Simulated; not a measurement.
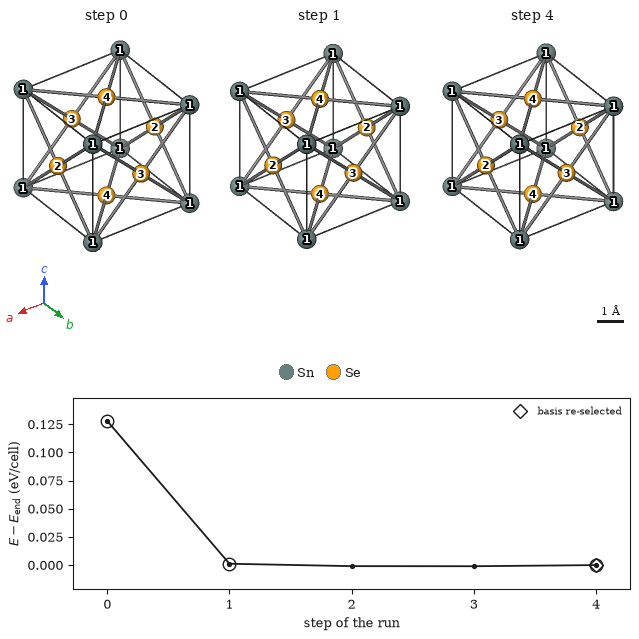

Frames of a relaxation of a crystal of SnSe3 (built on the Cu3Au (L1_2)_221 type), marked on the history of the run. The picture is a ball-and-stick view of the cell of the calculation, seen from a free direction.

Case: Cu3Au (L1_2) type (Pm-3m, No. 221).

Level of theory: DFT PBE, scalar-relativistic, plane waves, PAW.

Input
```yaml
crystal:
  lattice:
    - [4.6683104521, 0.0, 0.0]
    - [0.0, 4.6683104521, 0.0]
    - [0.0, 0.0, 4.6683104521]
  atoms:
    - { symbol: Sn, position: [0.0, 0.0, 0.0] }
    - { symbol: Se, position: [0.0, 0.5, 0.5] }
    - { symbol: Se, position: [0.5, 0.0, 0.5] }
    - { symbol: Se, position: [0.5, 0.5, 0.0] }
basis:
  ecutwfc: 420
kpoints:
  mp_grid: { grid: [10, 10, 10] }
hamiltonian:
  xc: pbe
scf:
  occupations: { method: gaussian, width: 0.1 }
output:
  forces: true
  stress: true
  eigenvalues: true
relax:
  adjacent_minimum: "off"
  f_tol: 0.01
  max_steps: 80
  cell: { stress_tol: 0.05 }
```

Command:
```bash
dft run input.yaml --threads 1 --pin off --max-ram 2560MiB --backend cpu --events-out ev --progress --plain --runs-dir out
```

Q: Describe the path.

A: The energy falls by 0.128 eV per cell of the calculation in 3 accepted moves (4 points after the start). All forces vanish by symmetry, so only the cell relaxes. The pressure goes from −4.15 to 0.00 GPa. The SCF was repeated once at an unchanged geometry on a basis and grid sized afresh for the cell, which shifted the energy by 1.0 meV per cell of the calculation at most. No atom moves by more than 0.005 Å relative to the cell. The volume changes by −8.9 %, with a = b = c 4.668 → 4.525 Å (−3.1 %). Near-neighbour distances that change, for instance: Sn1–Se2 3.301 → 3.199 Å. The space group stays Pm-3m (No. 221). Energy changes below include the shifts from bases selected anew. From step 0 to 1: volume −10.1 %, energy −0.127 eV per cell of the calculation. From step 1 to 4: volume +1.2 %, energy −1.2 meV per cell of the calculation.

```json
{"step": "0", "E − E(0), meV/atom": "0.00", "pressure, GPa": "-4.15", "volume, Å³/atom": "25.434", "note": ""}
{"step": "1", "E − E(0), meV/atom": "-31.69", "pressure, GPa": "0.67", "volume, Å³/atom": "22.877", "note": ""}
{"step": "2", "E − E(0), meV/atom": "-32.22", "pressure, GPa": "-0.11", "volume, Å³/atom": "23.203", "note": ""}
{"step": "3", "E − E(0), meV/atom": "-32.24", "pressure, GPa": "0.00", "volume, Å³/atom": "23.159", "note": ""}
{"step": "4", "E − E(0), meV/atom": "-31.99", "pressure, GPa": "0.00", "volume, Å³/atom": "23.159", "note": "same geometry, new basis"}
```

Time and hardware: the PBE cell relaxation behind this (4 atoms in its input) took 16 s (wall time) on one thread of AMD EPYC 9R45 (Zen 5), with a peak memory of 0.54 GiB. The host was shared, and the program was a development build.
